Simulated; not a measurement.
This input was run:

```
crystal:
  lattice:
    - [-3.950655, 3.950655, 3.950655]
    - [3.950655, -3.950655, 3.950655]
    - [3.950655, 3.950655, -3.950655]
  atoms:
    - { symbol: Sb, position: [0.0, 0.0, 0.0] }
    - { symbol: S, position: [0.3804, 0.3804, 0.3804] }
    - { symbol: S, position: [0.6196, 0.0, 0.0] }
    - { symbol: S, position: [0.0, 0.0, 0.6196] }
    - { symbol: S, position: [0.0, 0.6196, 0.0] }
    - { symbol: K, position: [0.0, 0.5, 0.5] }
    - { symbol: K, position: [0.5, 0.0, 0.5] }
    - { symbol: K, position: [0.5, 0.5, 0.0] }
  symmetry: { tolerance: 0.0003 }
kpoints:
  mp_grid: { grid: [2, 2, 2], shift: [0, 0, 0] }
magnetization:
  spin_polarized: false
scf:
  occupations: { method: fermi_dirac, width: 0.0144 }
hamiltonian:
  pseudopotentials: { kind: paw }
  xc: hse06
basis:
  ecutwfc: 420
  fft_grid_basis: typed
output:
  forces: true
  stress: true
  eigenvalues: true
  bader: true
  populations: true
  elf: true
  write_potential: true
  volumetric_format: npy
  dos:
    e_range: [-12, 8]
    de: 0.05
    projected: { site_lists: { K: [K], S: [S], Sb: [Sb] } }
    method: { smearing: { sigma: 0.1, scheme: gaussian } }
```

Run as:
```bash
dft run input.yaml --threads 2 --pin off --max-ram 5120MiB --backend cpu --events-out ev --progress --plain --runs-dir out
```

What Bader charges does it give?

The Bader charges are Sb +1.22 e, K +0.83 e and S −0.93 e. Summed over the cell, K gives up most (2.5 e) and S takes most (3.7 e). S has the largest basins, 38.5 Å³ on average, and K the smallest, 22.5 Å³.

The structure was built from a prototype or by substitution, so it need not be a known phase. The atoms aren't at rest in this cell (largest force 2.2 eV/Å), so the relaxed material can differ. The cell is at −5 GPa in this functional.

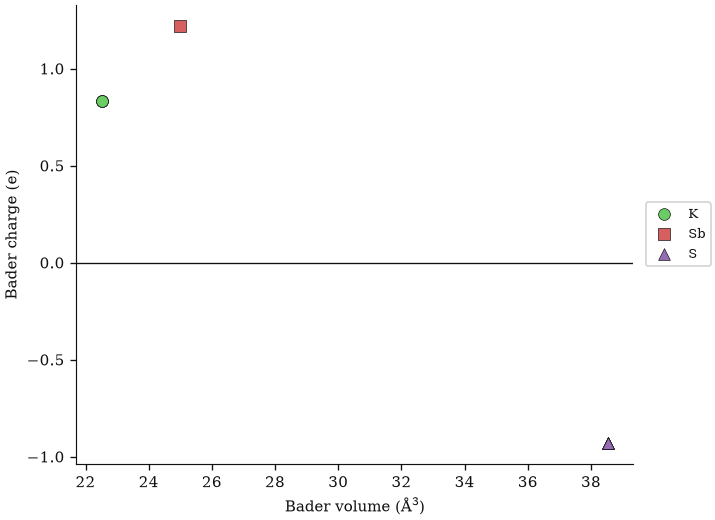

Bader charges of the atoms (positive: electrons lost), against the volumes of their basins.

Timing: the run behind this (8 atoms in its input) took 54 s of wall time on 2 threads of Intel Xeon Platinum 8375C (Ice Lake), with a peak memory of 1.3 GiB. The host was shared with other jobs. The program was a development build.
